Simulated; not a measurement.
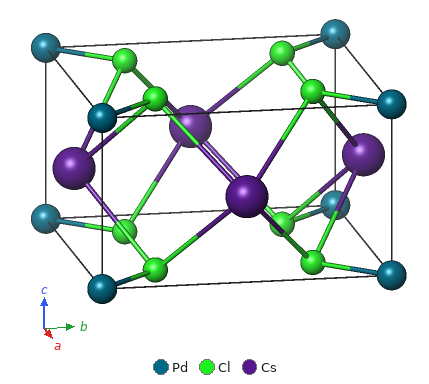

The crystal in a ball-and-stick representation, seen slightly off an axis. The conventional unit cell is drawn as a box. Cell: a = 7.53 Å, b = 7.53 Å, c = 4.50 Å, α = 90.00°, β = 90.00°, γ = 90.00°.

About the cell: it is a generated cell, made by putting these elements into a known structure type (the compound may or may not exist in this form), and it is unrelaxed. A calculation with the program used it as input.

Question: Notes on the structure:

Answer: The formula is Cs₂PdCl₄. It is primitive tetragonal, space group P4/mmm (No. 123). The cell comprises 1 formula unit: 2 Cs, 1 Pd, 4 Cl. Pd is coordinated by four Cl in a square planar arrangement at about 2.4 Å. The coordination shell of Cl holds four Cs and one Pd in a distorted square pyramidal arrangement (about 3.5 Å to Cs, 2.4 Å to Pd). Cs sits among eight Cl in a distorted cubic arrangement at about 3.5 Å. With all bonds counted the structure is a three-dimensional framework. Leaving out the bonds to Cs, what remains is separate PdCl4 groups.

Theory: DFT, PAW plane waves, PBEsol. Numerical settings: an energy cutoff of 420 eV, 4×4×6 k-mesh, cold smearing of 0.025 eV, no spin polarisation.

Question: How large a gap does the method give, if there is one?

Answer: A semiconductor at this level, with a gap of 1.23 eV on the k-mesh.

Question: What does a Bader analysis give?

Answer: Cs +0.85 e; Pd +0.55 e; Cl -0.56 e.

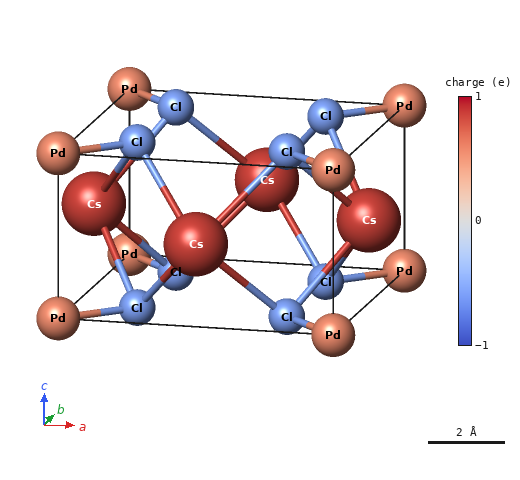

The atoms coloured by those charges. The run's cell of 7 atoms is drawn.

Question: Does the calculation find this structure at rest?

Answer: No. The largest force is 1.09 eV/Å, on Cl. The pressure is -2.1 GPa. The stress isn't hydrostatic: its largest component is 3.3 GPa in size.

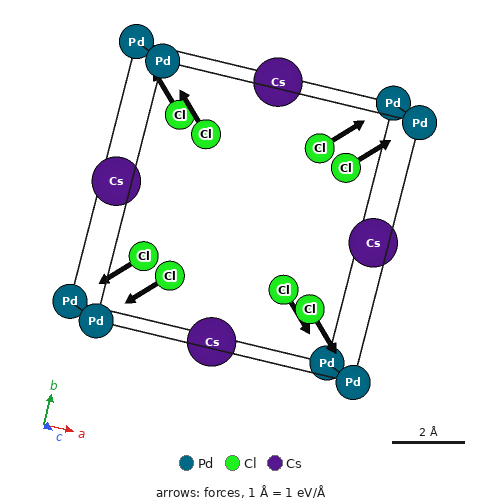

The forces as arrows. The run's cell of 7 atoms is drawn.

Run time: the run behind this (7 atoms in its input) took 66 s (wall time) on one thread (processor not recorded). The program was a development build.
